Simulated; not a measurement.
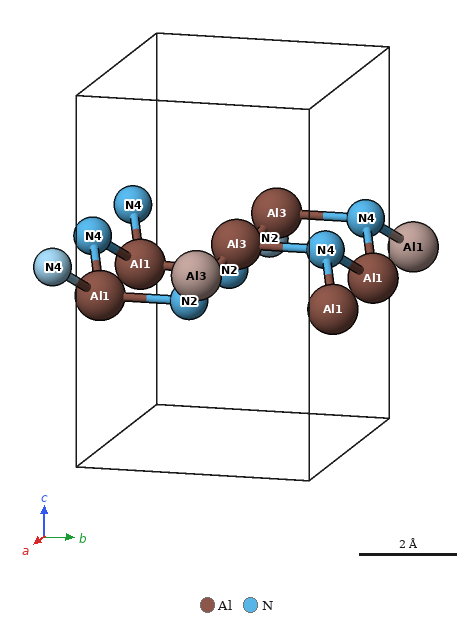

Figure 1. The structure as given in the input (ball-and-stick view of the 2 × 1 repeat of the cell, with the vacuum cut short, seen slightly off an axis; neighbours outside the cell are drawn fainter; atoms are numbered from 1 in the order of the input). Near neighbours in the crystal (not all of them lie inside the picture): Al has 3 N at 1.90 to 1.91 Å; N has 3 Al at 1.90 to 1.91 Å.

Single-point calculation of AlN

System: AlN (slab, 4 atoms in the cell).
Method: DFT, PBE, all-electron LAPW, scalar-relativistic, no spin polarisation.

Figures and captions count atoms from 1; the log counts them from 0 in places.

Output
```
Al: projections on atomic orbitals take those of the free atom 1s2 2s2 2p6 3s2 3p1, of charge +0.00 (hamiltonian.pseudopotentials.projection_atoms)
N: projections on atomic orbitals take those of the free atom 1s2 2s2 2p3, of charge +0.00 (hamiltonian.pseudopotentials.projection_atoms)
LAPW: plane waves up to 9.892 Å⁻¹, error target 1.0e-3 eV per atom; small_component_spin mean_spin; N in spheres of 0.914 Å, 7 of its electrons in bands, Dirac shells []; Al in spheres of 0.989 Å, 11 of its electrons in bands, Dirac shells [] (how accurate: hamiltonian.pseudopotentials.lapw.basis_error, Limitations)
Engine: dft, x86_64-unknown-linux-gnu
Pseudopotentials: kind: all_electron
Pseudopotential: Al, LAPW, valence charge 11, lapw/all_electron/scalar/gaussian/Al, Koelling and Harmon's equation, gaussian nucleus
Pseudopotential: N, LAPW, valence charge 7, lapw/all_electron/scalar/gaussian/N, Koelling and Harmon's equation, gaussian nucleus
Functional definition: PBE
  parameter kappa = 0.804
  parameter beta = 0.06672455060314922
  exchange = pbe_x(kappa = kappa, mu = beta*pi^2/3)
  correlation = pbe_c(beta = beta)
Crystal: 4 atoms, lattice volume = 265.513 Å³
Basis set: ecut = 372.80277578959937 eV, 4339 PW (Γ), exchange–correlation at level 2
Bands: 22, of which v1, the nominal top of the filled ones, is band 18 counted from 1 (17 counted from 0)
Symmetry: 2 space group operations
k-points: 24 of 60 (time reversal used)
Non-local potential: Al, projectors of the file, none
Non-local potential: N, projectors of the file, none
Initial density: superposition of atomic densities (neutral atoms: chi_scale 0, normalization atom)
Initial wavefunctions: plane waves of lowest kinetic energy (no species holds an atomic orbital)
Functional: x = pbe(κ = 0.804, μ = 0.2195149727645171), c = pbe(β = 0.06672455060314922)
iter 1 solved again at ethr=5.57e-2 eV; its pass at ethr=1.00e-1 eV (dr2=2.01e1 eV) is discarded
SCF iter   1: F=—  HF=-16203.918809 eV  |F-HF|=—  |Δ(HF+E_count)|=         —  Δρ=6.51e-2  dr2=1.99e1  ethr=5.57e-2  p=0.000 e·Å  D=5.49e-15 V/Å  ΔV_dip=-0.00 eV  dr2_dipole=1.64e-10  V_vac-E_F(+/−)=8.90/8.90 eV  ⟨swp⟩=2.0  Hψ=3713  notcnv=0
efield: sawtooth ramp at fractional position 0.9500 (placed from the atoms, in the widest stretch of the axis that holds none; the zero of the levels goes with the place), width 0.1000; the density the first Hamiltonian is built on has a dipole p = 0.000 e·Å; the dipole correction subtracts the counter field D = 3.14e-14 V/Å, which shifts the + side's vacuum level by -0.00 eV against the − side's; the planar-averaged density in the ramp window peaks in size at 2.8e-6 e/Å³
preconditioner: auto → Resta (q_TF=auto, 1.956 Å⁻¹)  ε∞=1.5  [insulator: Δε(μ)=4.620 eV  Ē_g=12.315 eV  σ=0.020 eV  W_gap=1.00  n_scr=28 (ndim 8)  ℏωp=9.1 eV  f_vac=0.696  D(μ)=0.00/eV (n_scr^D=0)  ε∞_Penn≈1.5  vacuum switching on, ρ_ref=1.1e-2 e/Å³]
SCF iter   2: F=—  HF=-16198.152256 eV  |F-HF|=—  |Δ(HF+E_count)|=    5.77e0  Δρ=3.15e-2  dr2=2.75e0  ethr=5.54e-2  p=-0.000 e·Å  D=-5.11e-6 V/Å  ΔV_dip=0.00 eV  dr2_dipole=2.38e-9  V_vac-E_F(+/−)=4.11/4.11 eV  ⟨swp⟩=3.4  Hψ=1669  notcnv=0  defer=3
SCF iter   3: F=—  HF=-16196.677508 eV  |F-HF|=—  |Δ(HF+E_count)|=    1.47e0  Δρ=1.04e-2  dr2=6.26e-1  ethr=7.63e-3  p=0.000 e·Å  D=8.88e-6 V/Å  ΔV_dip=-0.00 eV  dr2_dipole=1.35e-11  V_vac-E_F(+/−)=5.32/5.32 eV  ⟨swp⟩=3.0  Hψ=1816  notcnv=0
SCF iter   4: F=—  HF=-16196.678233 eV  |F-HF|=—  |Δ(HF+E_count)|=         —  Δρ=9.23e-3  dr2=5.92e-1  ethr=1.74e-3  p=-0.000 e·Å  D=-1.19e-5 V/Å  ΔV_dip=0.00 eV  dr2_dipole=3.85e-9  V_vac-E_F(+/−)=3.34/3.34 eV  ⟨swp⟩=4.1  Hψ=1792  notcnv=0  defer=6
the basis was enlarged: its passes take 841.8 KiB over the memory plan, 1 of 1 planned eigensolver slots
iter 5 solved again at ethr=1.39e-4 eV; its pass at ethr=1.64e-3 eV (dr2=5.00e-2 eV) is discarded
SCF iter   5: F=—  HF=-16196.546595 eV  |F-HF|=—  |Δ(HF+E_count)|=   1.32e-1  Δρ=2.65e-3  dr2=4.90e-2  ethr=1.39e-4  p=-0.000 e·Å  D=-2.63e-5 V/Å  ΔV_dip=0.00 eV  dr2_dipole=4.99e-9  V_vac-E_F(+/−)=3.95/3.95 eV  ⟨swp⟩=2.2  Hψ=2851  notcnv=0  defer=2
SCF iter   6: F=—  HF=-16196.534170 eV  |F-HF|=—  |Δ(HF+E_count)|=   1.24e-2  Δρ=1.06e-4  dr2=3.08e-5  ethr=1.36e-4  p=0.000 e·Å  D=5.72e-5 V/Å  ΔV_dip=-0.00 eV  dr2_dipole=9.97e-8  V_vac-E_F(+/−)=4.18/4.19 eV  ⟨swp⟩=3.6  Hψ=1765  notcnv=0
SCF iter   7: F=—  HF=-16196.534186 eV  |F-HF|=—  |Δ(HF+E_count)|=   1.56e-5  Δρ=4.60e-5  dr2=1.45e-5  ethr=8.56e-8  p=-0.000 e·Å  D=-1.42e-4 V/Å  ΔV_dip=0.00 eV  dr2_dipole=7.54e-7  V_vac-E_F(+/−)=4.18/4.18 eV  ⟨swp⟩=3.5  Hψ=1651  notcnv=0
SCF iter   8: F=—  HF=-16196.534188 eV  |F-HF|=—  |Δ(HF+E_count)|=   2.27e-6  Δρ=5.31e-5  dr2=2.39e-5  ethr=4.04e-8  p=0.000 e·Å  D=2.75e-4 V/Å  ΔV_dip=-0.00 eV  dr2_dipole=3.02e-6  V_vac-E_F(+/−)=4.18/4.18 eV  ⟨swp⟩=3.0  Hψ=1571  notcnv=0
SCF iter   9: F=—  HF=-16196.534184 eV  |F-HF|=—  |Δ(HF+E_count)|=   4.48e-6  Δρ=6.99e-6  dr2=2.61e-7  ethr=4.04e-8  p=0.000 e·Å  D=2.98e-5 V/Å  ΔV_dip=-0.00 eV  dr2_dipole=3.00e-8  V_vac-E_F(+/−)=4.18/4.18 eV  ⟨swp⟩=3.0  Hψ=1534  notcnv=0
SCF iter  10: F=-16196.534184 eV  HF=-16196.534184 eV  |F-HF|=1.38e-8  |Δ(HF+E_count)|=   5.52e-8  Δρ=1.69e-6  dr2=1.67e-8  ethr=7.26e-10  p=-0.000 e·Å  D=-1.15e-5 V/Å  ΔV_dip=0.00 eV  dr2_dipole=1.64e-9  V_vac-E_F(+/−)=4.18/4.18 eV  ⟨swp⟩=3.0  Hψ=1560  notcnv=0
SCF 1 converged in 10 iterations: F = -16196.534184 eV  dr2 = 1.67e-8
```

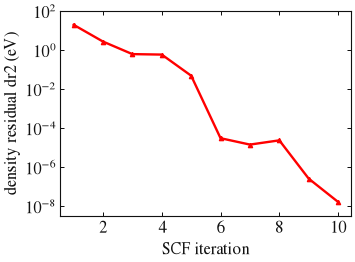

Figure 2. Convergence of the self-consistent field: density residual dr2 against the SCF iteration. The residual falls almost steadily, with no more than small rises.

```
SCF converged after 10 iterations
Free energy (F): -16196.534184 eV
Harris-Foulkes:  -16196.534184 eV  (|F-HF|=1.38e-8)
Internal energy: -16196.534184 eV  (E = F + TS)
E sigma→0 (E₀):  -16196.534184 eV
Fermi energy:    -2.016100 eV
Dipole field:    D = -0.000012 V/Å  (p = -0.000017 e·Å, saw-weighted, corrected)
Work function:   Φ+ = 4.1832 eV   Φ− = 4.1830 eV
Levels:          The Fermi level and band energies are counted from a zero that moves with the ramp; work functions are not
--- Per-component energies (eV) ---
  E_band       = -2828.920550
  E_kinetic    = 16205.631139
  E_xc         = -1386.577878
  E_efield     = 0.000000  (sawtooth field / dipole correction)
  E_electrostatic = -31015.587444  (all electrons and nuclei)
  E_smearing   = -0.000000  (= −TS)
  E_closure    = 0.000000  (closes the sum)
  E_atoms      = -16171.050877  (free atoms, spherical and without spin; not in F)
  Σ components = -16196.534184   (vs F -16196.534184, Δ=0.00e0)
  Basis errors (estimates in eV, not in F): energy 5.4e-4 per atom: plane waves 5.0e-4 (3.2e-4 summed), levels above the bands 3.0e-113, relativity 4.2e-8, radial functions 4.1e-5, core shells 5.5e-11; eigenvalues (radial functions only) 1.8e-6; not estimated: angular momenta, meshes, grids; target (lapw.basis_error) 1.0e-3; muffin-tin radii N 0.914 Å, Al 0.989 Å
--- Forces (eV/Å), atoms counted from 1 ---
  atom   1  Al     0.00000000     0.59253484     3.31190838
  atom   2  N      0.00000000    -0.59259948     1.65451656
  atom   3  Al     0.00000000     0.59262922    -3.31166579
  atom   4  N      0.00000000    -0.59258634    -1.65480651
  max |Σ_I F_I| component: 4.74e-5 eV/Å
--- Stress (GPa, compression-positive) ---
       -1.273762       0.000000       0.000000
        0.000000      -2.580049       0.000036
        0.000000       0.000036      -2.707683
  P = ⅓ Tr σ = -2.1872 GPa (-21.872 kbar)
--- Band table (eV; the first three rows and the last of 24) ---
  k-point 0: bands = ["-376.8789", "-376.8786", "-104.2421", "-104.2415", "-65.8133", "-65.8131", "-65.6547", "-65.6515", "-65.6496", "-65.6488", "-16.3075", "-14.6696", "-7.2317", "-5.4137", "-3.8760", "-3.7365", "-2.7970", "-2.6512", "-1.4788", "0.6279", "2.0827", "2.3156"]
  k-point 1: bands = ["-376.8789", "-376.8786", "-104.2421", "-104.2415", "-65.8133", "-65.8131", "-65.6543", "-65.6514", "-65.6497", "-65.6492", "-16.2187", "-14.8093", "-7.0953", "-5.1622", "-4.4079", "-3.6735", "-2.7360", "-2.6805", "-1.2455", "0.5324", "2.2483", "2.3992"]
  k-point 2: bands = ["-376.8789", "-376.8786", "-104.2420", "-104.2416", "-65.8133", "-65.8131", "-65.6532", "-65.6510", "-65.6503", "-65.6501", "-15.9648", "-15.1609", "-6.7015", "-5.2815", "-4.4946", "-3.4957", "-2.9570", "-2.9327", "-0.7608", "0.2166", "2.6820", "2.7150"]
  k-point 23: bands = ["-376.8789", "-376.8786", "-104.2416", "-104.2415", "-65.8129", "-65.8128", "-65.6560", "-65.6559", "-65.6505", "-65.6504", "-14.8159", "-14.8158", "-7.3051", "-7.3050", "-4.0071", "-4.0071", "-2.9211", "-2.9211", "0.7824", "0.7825", "2.8843", "2.8844"]
--- Löwdin populations: 4 sites ---
  site symbol       q [e]
     0     Al     11.9860
     1      N      7.9218
     2     Al     11.9860
     3      N      7.9218
  spilling = 0.004609 (of n_electrons = 40.000000)
```

File dos.tsv
```
# E-E_F[eV]	g_bin_mean(E)[states/eV]	N(E)
# format = dft-dos/2
# fermi_ev = -2.016100
# fermi_mp_grid = 10 6 1
# fermi_mp_shift = 0 0 0
# g_bin_mean(E): the states in a bin one row spacing wide, centred on E, divided by that spacing. States that the method places at a single energy (under output.dos.method: tetrahedron, those of a tetrahedron whose four corners have one energy) are counted whole in the row whose bin holds that energy (on the edge of two bins, in the lower row). The sum of g_bin_mean over a run of rows, times the row spacing, is the number of states from half a spacing under the first of them to half a spacing over the last (a plain sum, not the trapezoid rule).
-14.000000	1.354469e0	2.033267e1
-13.800000	1.409899e0	2.061246e1
-13.600000	1.602783e0	2.091288e1
-13.400000	1.785807e0	2.125064e1
-13.200000	2.137733e0	2.163808e1
-13.000000	2.928688e0	2.213094e1
-12.800000	4.793560e0	2.292232e1
-12.600000	2.963391e0	2.386079e1
-12.400000	0.000000e0	2.400000e1
-12.200000	0.000000e0	2.400000e1
-12.000000	0.000000e0	2.400000e1
-11.800000	0.000000e0	2.400000e1
-11.600000	0.000000e0	2.400000e1
-11.400000	0.000000e0	2.400000e1
-11.200000	0.000000e0	2.400000e1
-11.000000	0.000000e0	2.400000e1
-10.800000	0.000000e0	2.400000e1
-10.600000	0.000000e0	2.400000e1
-10.400000	0.000000e0	2.400000e1
-10.200000	0.000000e0	2.400000e1
-10.000000	0.000000e0	2.400000e1
-9.800000	0.000000e0	2.400000e1
-9.600000	0.000000e0	2.400000e1
-9.400000	0.000000e0	2.400000e1
-9.200000	0.000000e0	2.400000e1
-9.000000	0.000000e0	2.400000e1
-8.800000	0.000000e0	2.400000e1
-8.600000	0.000000e0	2.400000e1
-8.400000	0.000000e0	2.400000e1
-8.200000	0.000000e0	2.400000e1
-8.000000	0.000000e0	2.400000e1
-7.800000	0.000000e0	2.400000e1
-7.600000	0.000000e0	2.400000e1
-7.400000	0.000000e0	2.400000e1
-7.200000	0.000000e0	2.400000e1
-7.000000	0.000000e0	2.400000e1
-6.800000	0.000000e0	2.400000e1
-6.600000	0.000000e0	2.400000e1
-6.400000	0.000000e0	2.400000e1
-6.200000	0.000000e0	2.400000e1
-6.000000	0.000000e0	2.400000e1
-5.800000	0.000000e0	2.400000e1
-5.600000	0.000000e0	2.400000e1
-5.400000	0.000000e0	2.400000e1
-5.200000	1.081837e0	2.403457e1
-5.000000	2.383171e0	2.446735e1
-4.800000	3.000552e0	2.495566e1
-4.600000	3.414822e0	2.568775e1
-4.400000	2.252737e0	2.622511e1
-4.200000	1.311423e0	2.656381e1
-4.000000	1.057452e0	2.679795e1
-3.800000	9.651194e-1	2.700012e1
-3.600000	9.342410e-1	2.718134e1
-3.400000	1.490459e0	2.739984e1
-3.200000	3.042886e0	2.788206e1
-3.000000	1.856894e0	2.842669e1
-2.800000	1.492839e0	2.869471e1
-2.600000	1.973394e0	2.903432e1
-2.400000	4.022626e0	2.968407e1
-2.200000	3.796658e0	3.041418e1
-2.000000	3.462681e0	3.121393e1
-1.800000	3.281559e0	3.178217e1
-1.600000	2.841531e0	3.250695e1
-1.400000	1.883235e0	3.290808e1
-1.200000	2.801562e0	3.335625e1
-1.000000	3.939156e0	3.400059e1
-0.800000	3.915594e0	3.489094e1
-0.600000	3.797571e0	3.590509e1
-0.400000	0.000000e0	3.600000e1
-0.200000	0.000000e0	3.600000e1
0.000000	0.000000e0	3.600000e1
0.200000	0.000000e0	3.600000e1
0.400000	0.000000e0	3.600000e1
0.600000	2.082525e-1	3.600619e1
0.800000	6.611986e-1	3.610632e1
1.000000	7.081799e-1	3.624011e1
1.200000	8.410280e-1	3.639848e1
1.400000	9.425885e-1	3.657476e1
1.600000	1.065696e0	3.677574e1
1.800000	1.203644e0	3.700179e1
2.000000	1.351604e0	3.725747e1
2.200000	1.607410e0	3.754915e1
2.400000	2.128435e0	3.791505e1
2.600000	3.335871e0	3.842883e1
2.800000	4.054135e0	3.930804e1
3.000000	1.891957e0	3.987301e1
3.200000	0.000000e0	4.000000e1
3.400000	0.000000e0	4.000000e1
3.600000	0.000000e0	4.000000e1
3.800000	0.000000e0	4.000000e1
4.000000	2.067685e-5	4.000000e1
4.200000	5.074480e-1	4.002732e1
4.400000	1.208255e0	4.019380e1
4.600000	1.560665e0	4.049843e1
4.800000	1.909947e0	4.083289e1
5.000000	4.552089e0	4.134082e1
5.200000	3.809235e0	4.235295e1
5.400000	3.179726e0	4.304124e1
5.600000	1.963776e0	4.355825e1
5.800000	1.219908e0	4.392553e1
6.000000	8.893024e-2	4.400000e1
6.200000	0.000000e0	4.400000e1
6.400000	0.000000e0	4.400000e1
6.600000	0.000000e0	4.400000e1
6.800000	0.000000e0	4.400000e1
7.000000	0.000000e0	4.400000e1
7.200000	0.000000e0	4.400000e1
7.400000	0.000000e0	4.400000e1
7.600000	0.000000e0	4.400000e1
7.800000	0.000000e0	4.400000e1
8.000000	0.000000e0	4.400000e1
```

File populations.tsv
```
# site	symbol	l	j	q
# orbitals = lowdin
# n_electrons = 40.000000
# spilling = 0.004609
# projection_atom_Al: 1s2 2s2 2p6 3s2 3p1
# projection_atom_N: 1s2 2s2 2p3
0	Al	0_1S	-	1.999822
0	Al	0_2S	-	1.983849
0	Al	0_3S	-	0.719328
0	Al	1_2P	-	5.994665
0	Al	1_3P	-	1.288377
1	N	0_1S	-	1.995407
1	N	0_2S	-	1.523981
1	N	1_2P	-	4.402390
2	Al	0_1S	-	1.999822
2	Al	0_2S	-	1.983849
2	Al	0_3S	-	0.719320
2	Al	1_2P	-	5.994665
2	Al	1_3P	-	1.288360
3	N	0_1S	-	1.995407
3	N	0_2S	-	1.523987
3	N	1_2P	-	4.402412
```

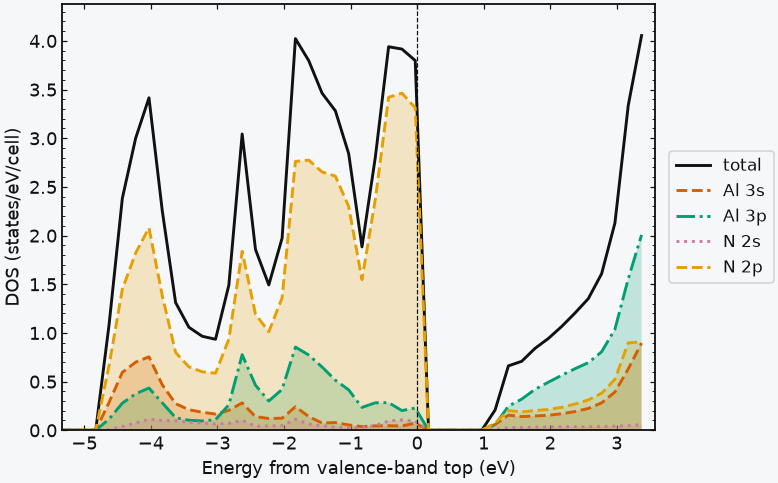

Figure 3. Density of states (projected on atomic shells), with energies from the valence-band top. There is a gap of 1.11 eV on the k-point mesh.

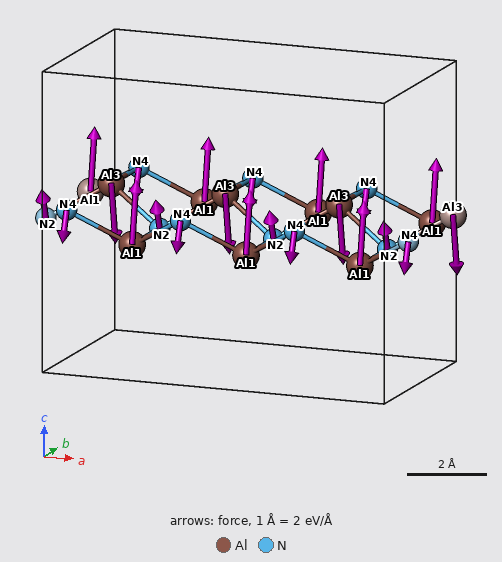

Figure 4. Forces on the atoms as pink arrows (ball-and-stick view of the 3 × 1 repeat of the cell, with the vacuum cut short, seen slightly off an axis; neighbours outside the cell are drawn fainter; atoms are numbered from 1 in the order of the input). The largest act on Al1, Al3 (3.36 eV/Å); N2, N4 (1.76 eV/Å). The geometry is not a stationary point of this energy.

This output came from the following input.

Input
```yaml
crystal:
  lattice:
    - [3.1301578475, 0.0, 0.0]
    - [0.0, 5.0181095988, 0.0]
    - [0.0, 0.0, 16.9036]
  atoms:
    - { symbol: Al, position: [0.75, 0.059240306, 0.4732720032] }
    - { symbol: "N", position: [0.75, 0.440759694, 0.4732720032] }
    - { symbol: Al, position: [0.25, 0.559240306, 0.5267279968] }
    - { symbol: "N", position: [0.25, 0.940759694, 0.5267279968] }
kpoints:
  mp_grid: { grid: [10, 6, 1] }
scf:
  occupations: { method: fermi_dirac, width: 0.02 }
hamiltonian:
  xc: pbe
  pseudopotentials: { kind: all_electron, lapw: { basis_error: 0.001 } }
output:
  forces: true
  stress: true
  eigenvalues: true
  populations: true
  dos: { projected: true, de: 0.2, e_range: [-14, 8] }
efield:
  axis: 3
  amplitude: 0
  dipole_correction: true
```

Command:
```bash
dft run input.yaml --threads 1 --pin off --max-ram 3584MiB --backend cpu --events-out ev --progress --plain --runs-dir out
```

Results in brief

```tsv
quantity	value
outcome	converged
electrons in bands	36
free energy	−16196.5342 eV
Fermi energy	−2.016 eV
gap on the k-point mesh	1.11 eV
largest force (length of the vector)	3.364 eV/Å
hardware	1 thread of AMD EPYC (Zen 3), 32 GiB of memory available, shared host
wall time	99 s
peak memory	1.7 GiB
```
